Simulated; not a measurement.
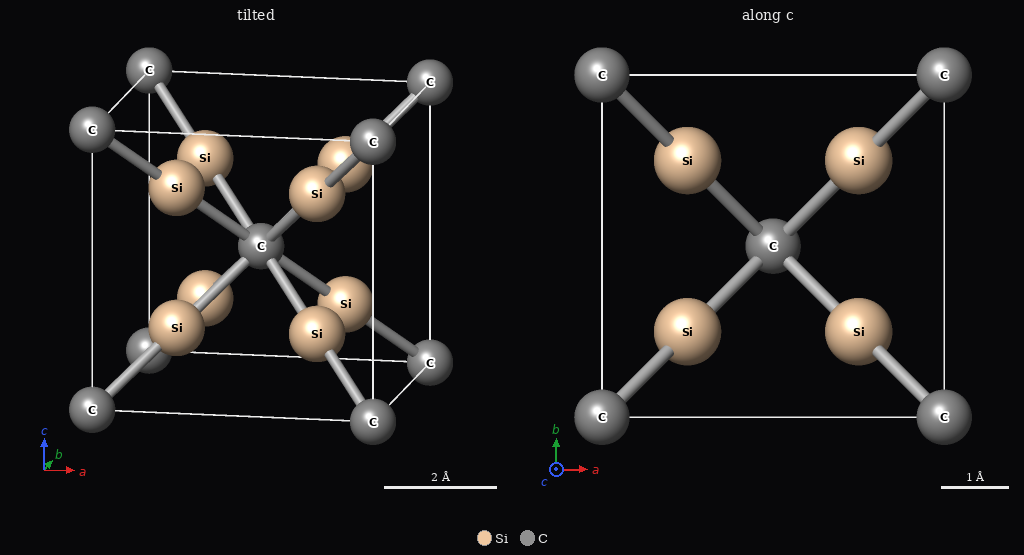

An orthographic ball-and-stick view of the structure, slightly off an axis and along the c axis. Lines trace the edges of the conventional unit cell. Cell: a = 5.16 Å, b = 5.16 Å, c = 5.16 Å, α = 90.00°, β = 90.00°, γ = 90.00°.

Provenance: a structure type filled with these elements by a generator (whether the compound takes this form wasn't checked). Earlier steps of the study may have refined or changed the cell and positions. An electronic-structure calculation with the program was run on it.

**Give a description of the structure.**

Formula: Si₄C. Space group Im-3m (No. 229), lattice body-centred cubic. Atoms per cell: 10 (8 Si, 2 C). The neighbours of Si are two C in a linear arrangement at about 2.2 Å. Around each C lie eight Si in a cubic arrangement at about 2.2 Å. The bonds build a three-dimensional framework.

Setup: DFT PBE, scalar-relativistic, plane waves, PAW; a cutoff energy of 420 eV, k-points about 0.17 Å⁻¹ apart, Gaussian smearing of 0.1 eV, no spin polarisation.

**What does the calculation say: metal or gapped?**

No gap: in this calculation bands cross the Fermi level.

**How are the electrons shared out in a Bader analysis?**

Si +0.42 e; C -1.68 e.

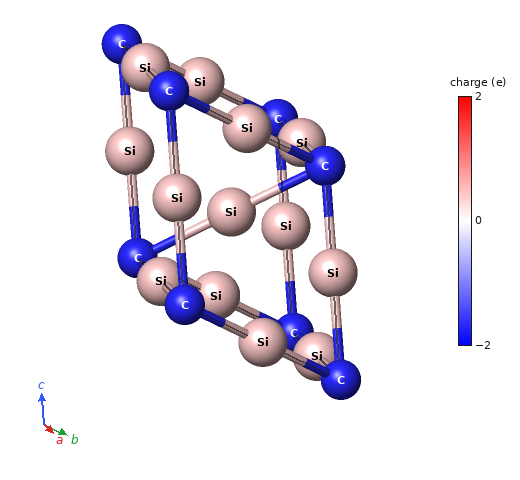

The atoms coloured by those charges. The run's cell of 5 atoms is drawn, so axes and origin can differ from the first picture.

**Can this geometry be taken as optimised?**

Yes. All forces vanish to within 0.01 eV/Å. The pressure is 0.0 GPa, close to zero.

Cost: the PBE single point behind this (5 atoms in its input) needed 25 s on one thread of Intel Xeon 6975P-C (Granite Rapids), with a peak memory of 0.42 GiB. Launch command: `dft run input.yaml --threads 1 --pin off --max-ram 2048MiB --backend cpu --events-out ev --progress --plain --runs-dir out`. The host was shared, and the program was a development build.
